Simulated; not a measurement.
# Single-point calculation of In2SbAs (part 2 of 2)

In2SbAs (I-42d, 8 atoms in the cell); DFT, PBE with spin-orbit coupling, plane waves, PAW; cutoff 420 eV, 6×6×6 k-mesh, Fermi–Dirac smearing of 0.02 eV. The structure was built on a prototype by a generator; it need not be a known phase. The geometry comes from this level: r2SCAN.

Geometry of the input (Å; fractional positions):
```
-3.1690  3.1690  6.3152
3.1690  -3.1690  6.3152
3.1690  3.1690  -6.3152
As 0.0000  0.0000  0.0000
In 0.6250  0.6476  0.5226
As 0.2500  0.7500  0.5000
In 0.8976  0.3750  0.0226
Sb 0.5000  0.5000  0.0000
In 0.1250  0.1024  0.4774
Sb 0.7500  0.2500  0.5000
In 0.3524  0.8750  -0.0226
```

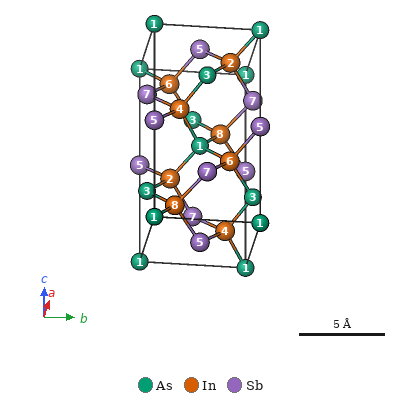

The input geometry (ball-and-stick view of the cell 2 times as large as that of the calculation, set on its symmetry axes, seen at an oblique angle; atoms are numbered from 1 in the order of the input). An atom can appear more than once, as a periodic image.

### Output, continued
```
  k-point 29: bands = ["-28.3468", "-28.3468", "-28.3468", "-28.3468", "-28.3424", "-28.3424", "-28.3424", "-28.3424", "-27.6204", "-27.6204", "-27.6204", "-27.6204", "-27.6186", "-27.6186", "-27.6186", "-27.6186", "-27.6132", "-27.6132", "-27.6132", "-27.6132", "-21.8474", "-21.8474", "-21.8474", "-21.8474", "-21.8432", "-21.8432", "-21.8432", "-21.8432", "-20.6131", "-20.6131", "-20.6131", "-20.6131", "-20.6052", "-20.6052", "-20.6052", "-20.6052", "-20.6009", "-20.6009", "-20.6009", "-20.6009", "-7.7272", "-7.7272", "-7.7272", "-7.7272", "-7.6974", "-7.6974", "-7.6974", "-7.6974", "-7.6743", "-7.6743", "-7.6743", "-7.6743", "-7.6628", "-7.6628", "-7.6628", "-7.6628", "-6.9210", "-6.9210", "-6.9210", "-6.9210", "-6.8808", "-6.8808", "-6.8808", "-6.8808", "-6.8150", "-6.8150", "-6.8150", "-6.8150", "-6.8136", "-6.8136", "-6.8136", "-6.8136", "-6.8080", "-6.8080", "-6.8080", "-6.8080", "-6.7952", "-6.7952", "-6.7952", "-6.7952", "-3.4445", "-3.4445", "-3.4445", "-3.4445", "-1.7226", "-1.7226", "-1.7226", "-1.7226", "1.4822", "1.4822", "1.4822", "1.4822", "3.5106", "3.5106", "3.5106", "3.5106", "4.9435", "4.9435", "4.9435", "4.9435", "5.0663", "5.0663", "5.0663", "5.0663", "5.7895", "5.7895", "5.7895", "5.7895", "5.9809", "5.9809", "5.9809", "5.9809", "8.6619", "8.6619", "8.6619", "8.6619", "8.8973", "8.8973", "8.8973", "8.8973", "9.1364", "9.1364", "9.1364", "9.1364"]
```

### File rho_z.tsv
```
# z_ang	rho[e/angstrom^3]	m_x[e/angstrom^3]	m_y[e/angstrom^3]	m_z[e/angstrom^3]	m_norm[e/angstrom^3]
# format = dft-planar-average/11
# lattice	-3.169043922	3.169043922	6.315230521
# lattice	3.169043922	-3.169043922	6.315230521
# lattice	3.169043922	3.169043922	-6.315230521
# sites	8
# site	33	0.000000000	0.000000000	0.000000000
# site	49	1.727781711	1.584521961	4.736422891
# site	33	3.169043922	0.000000000	3.157615261
# site	49	-1.584521961	1.727781711	7.894038152
# site	51	0.000000000	0.000000000	6.315230521
# site	49	1.441262211	1.584521961	-1.578807630
# site	51	0.000000000	3.169043922	3.157615261
# site	49	1.584521961	-1.727781711	7.894038152
0.000000	9.810375e-1	0.000000e0	0.000000e0	0.000000e0	0.000000e0
0.143405	9.513046e-1	0.000000e0	0.000000e0	0.000000e0	0.000000e0
0.286811	8.689854e-1	0.000000e0	0.000000e0	0.000000e0	0.000000e0
0.430216	7.519046e-1	0.000000e0	0.000000e0	0.000000e0	0.000000e0
0.573621	6.220385e-1	0.000000e0	0.000000e0	0.000000e0	0.000000e0
0.717027	4.984437e-1	0.000000e0	0.000000e0	0.000000e0	0.000000e0
0.860432	3.930638e-1	0.000000e0	0.000000e0	0.000000e0	0.000000e0
1.003837	3.102954e-1	0.000000e0	0.000000e0	0.000000e0	0.000000e0
1.147243	2.491108e-1	0.000000e0	0.000000e0	0.000000e0	0.000000e0
1.290648	2.058420e-1	0.000000e0	0.000000e0	0.000000e0	0.000000e0
1.434054	1.763154e-1	0.000000e0	0.000000e0	0.000000e0	0.000000e0
1.577459	1.569877e-1	0.000000e0	0.000000e0	0.000000e0	0.000000e0
1.720864	1.453367e-1	0.000000e0	0.000000e0	0.000000e0	0.000000e0
1.864270	1.398501e-1	0.000000e0	0.000000e0	0.000000e0	0.000000e0
2.007675	1.398501e-1	0.000000e0	0.000000e0	0.000000e0	0.000000e0
2.151080	1.453367e-1	0.000000e0	0.000000e0	0.000000e0	0.000000e0
2.294486	1.569877e-1	0.000000e0	0.000000e0	0.000000e0	0.000000e0
2.437891	1.763154e-1	0.000000e0	0.000000e0	0.000000e0	0.000000e0
2.581296	2.058420e-1	0.000000e0	0.000000e0	0.000000e0	0.000000e0
2.724702	2.491108e-1	0.000000e0	0.000000e0	0.000000e0	0.000000e0
2.868107	3.102954e-1	0.000000e0	0.000000e0	0.000000e0	0.000000e0
3.011512	3.930638e-1	0.000000e0	0.000000e0	0.000000e0	0.000000e0
3.154918	4.984437e-1	0.000000e0	0.000000e0	0.000000e0	0.000000e0
3.298323	6.220385e-1	0.000000e0	0.000000e0	0.000000e0	0.000000e0
3.441728	7.519046e-1	0.000000e0	0.000000e0	0.000000e0	0.000000e0
3.585134	8.689854e-1	0.000000e0	0.000000e0	0.000000e0	0.000000e0
3.728539	9.513046e-1	0.000000e0	0.000000e0	0.000000e0	0.000000e0
3.871944	9.810375e-1	0.000000e0	0.000000e0	0.000000e0	0.000000e0
4.015350	9.513046e-1	0.000000e0	0.000000e0	0.000000e0	0.000000e0
4.158755	8.689854e-1	0.000000e0	0.000000e0	0.000000e0	0.000000e0
4.302161	7.519046e-1	0.000000e0	0.000000e0	0.000000e0	0.000000e0
4.445566	6.220385e-1	0.000000e0	0.000000e0	0.000000e0	0.000000e0
4.588971	4.984437e-1	0.000000e0	0.000000e0	0.000000e0	0.000000e0
4.732377	3.930638e-1	0.000000e0	0.000000e0	0.000000e0	0.000000e0
4.875782	3.102954e-1	0.000000e0	0.000000e0	0.000000e0	0.000000e0
5.019187	2.491108e-1	0.000000e0	0.000000e0	0.000000e0	0.000000e0
5.162593	2.058420e-1	0.000000e0	0.000000e0	0.000000e0	0.000000e0
5.305998	1.763154e-1	0.000000e0	0.000000e0	0.000000e0	0.000000e0
5.449403	1.569877e-1	0.000000e0	0.000000e0	0.000000e0	0.000000e0
5.592809	1.453367e-1	0.000000e0	0.000000e0	0.000000e0	0.000000e0
5.736214	1.398501e-1	0.000000e0	0.000000e0	0.000000e0	0.000000e0
5.879619	1.398501e-1	0.000000e0	0.000000e0	0.000000e0	0.000000e0
6.023025	1.453367e-1	0.000000e0	0.000000e0	0.000000e0	0.000000e0
6.166430	1.569877e-1	0.000000e0	0.000000e0	0.000000e0	0.000000e0
6.309835	1.763154e-1	0.000000e0	0.000000e0	0.000000e0	0.000000e0
6.453241	2.058420e-1	0.000000e0	0.000000e0	0.000000e0	0.000000e0
6.596646	2.491108e-1	0.000000e0	0.000000e0	0.000000e0	0.000000e0
6.740051	3.102954e-1	0.000000e0	0.000000e0	0.000000e0	0.000000e0
6.883457	3.930638e-1	0.000000e0	0.000000e0	0.000000e0	0.000000e0
7.026862	4.984437e-1	0.000000e0	0.000000e0	0.000000e0	0.000000e0
7.170268	6.220385e-1	0.000000e0	0.000000e0	0.000000e0	0.000000e0
7.313673	7.519046e-1	0.000000e0	0.000000e0	0.000000e0	0.000000e0
7.457078	8.689854e-1	0.000000e0	0.000000e0	0.000000e0	0.000000e0
7.600484	9.513046e-1	0.000000e0	0.000000e0	0.000000e0	0.000000e0
```

### File v_z.tsv
```
# z_ang	v_es[eV]	v_tot[eV]	b_x[eV]	b_y[eV]	b_z[eV]
# format = dft-planar-average/11
# xc	pbe
# density_cutoff_ev	1680
# datasets	As=:simpson_from_first_knot:soft	In=:simpson_from_first_knot:soft	Sb=:simpson_from_first_knot:soft
# lattice	-3.169043922	3.169043922	6.315230521
# lattice	3.169043922	-3.169043922	6.315230521
# lattice	3.169043922	3.169043922	-6.315230521
# sites	8
# site	33	0.000000000	0.000000000	0.000000000
# site	49	1.727781711	1.584521961	4.736422891
# site	33	3.169043922	0.000000000	3.157615261
# site	49	-1.584521961	1.727781711	7.894038152
# site	51	0.000000000	0.000000000	6.315230521
# site	49	1.441262211	1.584521961	-1.578807630
# site	51	0.000000000	3.169043922	3.157615261
# site	49	1.584521961	-1.727781711	7.894038152
0.000000	2.762466e0	-7.024154e0	0.000000e0	0.000000e0	0.000000e0
0.143405	2.794475e0	-6.960835e0	0.000000e0	0.000000e0	0.000000e0
0.286811	2.893824e0	-6.772611e0	0.000000e0	0.000000e0	0.000000e0
0.430216	3.069655e0	-6.461897e0	0.000000e0	0.000000e0	0.000000e0
0.573621	3.333659e0	-6.027771e0	0.000000e0	0.000000e0	0.000000e0
0.717027	3.696496e0	-5.466226e0	0.000000e0	0.000000e0	0.000000e0
0.860432	4.163231e0	-4.779075e0	0.000000e0	0.000000e0	0.000000e0
1.003837	4.729006e0	-3.984137e0	0.000000e0	0.000000e0	0.000000e0
1.147243	5.373419e0	-3.119549e0	0.000000e0	0.000000e0	0.000000e0
1.290648	6.056381e0	-2.240704e0	0.000000e0	0.000000e0	0.000000e0
1.434054	6.717720e0	-1.416707e0	0.000000e0	0.000000e0	0.000000e0
1.577459	7.287073e0	-7.226667e-1	0.000000e0	0.000000e0	0.000000e0
1.720864	7.701829e0	-2.242171e-1	0.000000e0	0.000000e0	0.000000e0
1.864270	7.921315e0	3.689367e-2	0.000000e0	0.000000e0	0.000000e0
2.007675	7.921315e0	3.689367e-2	0.000000e0	0.000000e0	0.000000e0
2.151080	7.701829e0	-2.242171e-1	0.000000e0	0.000000e0	0.000000e0
2.294486	7.287073e0	-7.226667e-1	0.000000e0	0.000000e0	0.000000e0
2.437891	6.717720e0	-1.416707e0	0.000000e0	0.000000e0	0.000000e0
2.581296	6.056381e0	-2.240704e0	0.000000e0	0.000000e0	0.000000e0
2.724702	5.373419e0	-3.119549e0	0.000000e0	0.000000e0	0.000000e0
2.868107	4.729006e0	-3.984137e0	0.000000e0	0.000000e0	0.000000e0
3.011512	4.163231e0	-4.779075e0	0.000000e0	0.000000e0	0.000000e0
3.154918	3.696496e0	-5.466226e0	0.000000e0	0.000000e0	0.000000e0
3.298323	3.333659e0	-6.027771e0	0.000000e0	0.000000e0	0.000000e0
3.441728	3.069655e0	-6.461897e0	0.000000e0	0.000000e0	0.000000e0
3.585134	2.893824e0	-6.772611e0	0.000000e0	0.000000e0	0.000000e0
3.728539	2.794475e0	-6.960835e0	0.000000e0	0.000000e0	0.000000e0
3.871944	2.762466e0	-7.024154e0	0.000000e0	0.000000e0	0.000000e0
4.015350	2.794475e0	-6.960835e0	0.000000e0	0.000000e0	0.000000e0
4.158755	2.893824e0	-6.772611e0	0.000000e0	0.000000e0	0.000000e0
4.302161	3.069655e0	-6.461897e0	0.000000e0	0.000000e0	0.000000e0
4.445566	3.333659e0	-6.027771e0	0.000000e0	0.000000e0	0.000000e0
4.588971	3.696496e0	-5.466226e0	0.000000e0	0.000000e0	0.000000e0
4.732377	4.163231e0	-4.779075e0	0.000000e0	0.000000e0	0.000000e0
4.875782	4.729006e0	-3.984137e0	0.000000e0	0.000000e0	0.000000e0
5.019187	5.373419e0	-3.119549e0	0.000000e0	0.000000e0	0.000000e0
5.162593	6.056381e0	-2.240704e0	0.000000e0	0.000000e0	0.000000e0
5.305998	6.717720e0	-1.416707e0	0.000000e0	0.000000e0	0.000000e0
5.449403	7.287073e0	-7.226667e-1	0.000000e0	0.000000e0	0.000000e0
5.592809	7.701829e0	-2.242171e-1	0.000000e0	0.000000e0	0.000000e0
5.736214	7.921315e0	3.689367e-2	0.000000e0	0.000000e0	0.000000e0
5.879619	7.921315e0	3.689367e-2	0.000000e0	0.000000e0	0.000000e0
6.023025	7.701829e0	-2.242171e-1	0.000000e0	0.000000e0	0.000000e0
6.166430	7.287073e0	-7.226667e-1	0.000000e0	0.000000e0	0.000000e0
6.309835	6.717720e0	-1.416707e0	0.000000e0	0.000000e0	0.000000e0
6.453241	6.056381e0	-2.240704e0	0.000000e0	0.000000e0	0.000000e0
6.596646	5.373419e0	-3.119549e0	0.000000e0	0.000000e0	0.000000e0
6.740051	4.729006e0	-3.984137e0	0.000000e0	0.000000e0	0.000000e0
6.883457	4.163231e0	-4.779075e0	0.000000e0	0.000000e0	0.000000e0
7.026862	3.696496e0	-5.466226e0	0.000000e0	0.000000e0	0.000000e0
7.170268	3.333659e0	-6.027771e0	0.000000e0	0.000000e0	0.000000e0
7.313673	3.069655e0	-6.461897e0	0.000000e0	0.000000e0	0.000000e0
7.457078	2.893824e0	-6.772611e0	0.000000e0	0.000000e0	0.000000e0
7.600484	2.794475e0	-6.960835e0	0.000000e0	0.000000e0	0.000000e0
```

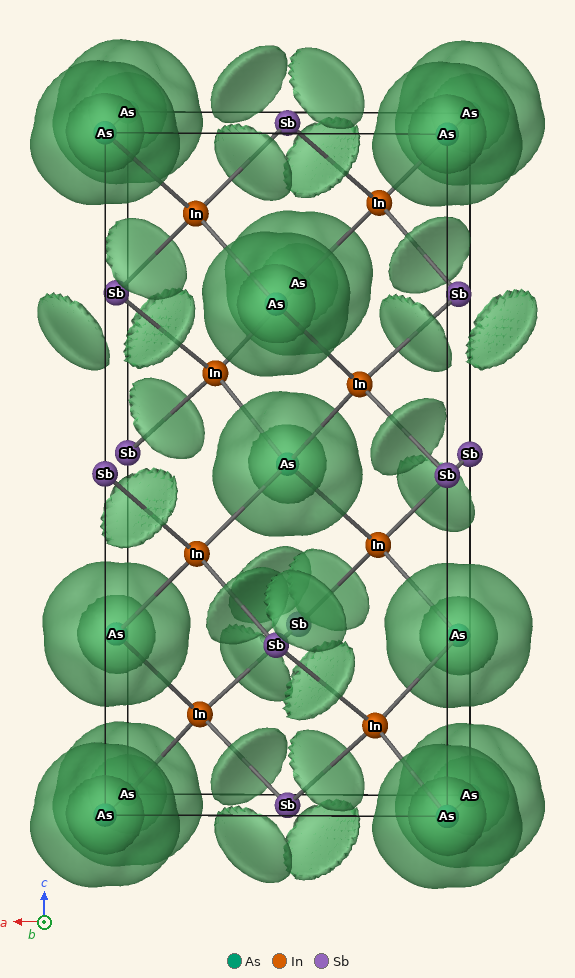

Isosurface of the electron localisation function at 0.6 (green), seen at an oblique angle. Core shells and regions of very low density are left out. Sticks mark near contacts. The outline is the cell set on symmetry axes. Profiles from the grid: In–As (2.66 Å): the ELF peaks at about 0.75 between the atoms (localised, shared-pair bonding). In–Sb (2.83 Å): the ELF peaks at about 0.65 between the atoms. The fields are those of the smooth PAW valence density.

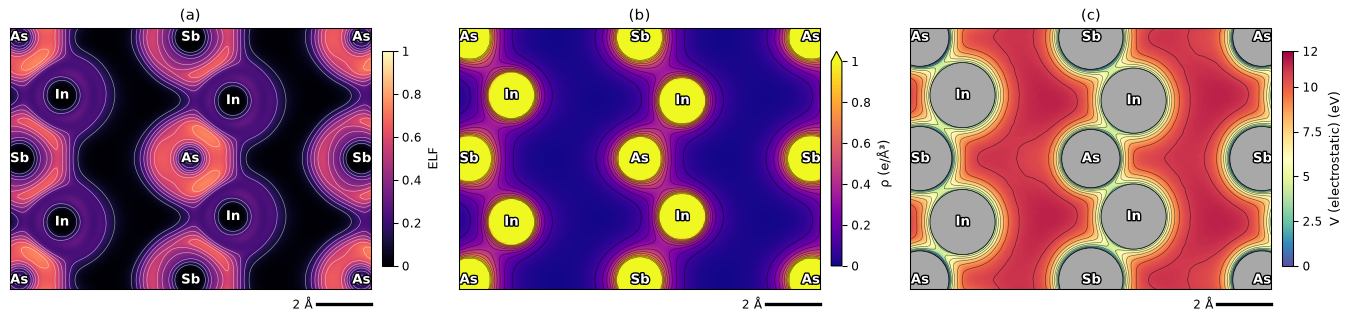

(a) electron localisation function; (b) valence pseudo-density; (c) electrostatic potential energy of an electron on the (110) plane of the conventional cell. Grey discs, where drawn, cover atomic cores. Atoms in the plane: In, As and Sb. In–Sb (2.83 Å): the density is about 0.35 e/Å³ at the midpoint; the ELF peaks at about 0.65 between the atoms. Away from the nuclei the density in this plane falls to 0.01 e/Å³ at its lowest. Outside the cores the potential energy rises away from the atoms and is highest about 2.6 Å from the nearest atoms; outside the discs it spans about 10 eV, and its zero is arbitrary.

### Summary

- outcome: converged
- space group (tolerance 0.01 Å): I-42d (122)
- electrons treated: 112
- free energy: −45086.7672 eV
- Fermi energy: 7.385 eV
- band gap: 0.03 eV
- net moment of the cell: 0.00 μB
- integrated absolute moment: 0.00 μB
- pressure: 1.65 GPa
- largest force (length of the vector): 0.006 eV/Å
- wall time: 2.7 min (CPU time 11 min)
- peak memory: 3.5 GiB

Hardware used: 4 threads of Arm Neoverse V2. The host was shared, and the program was a development build.
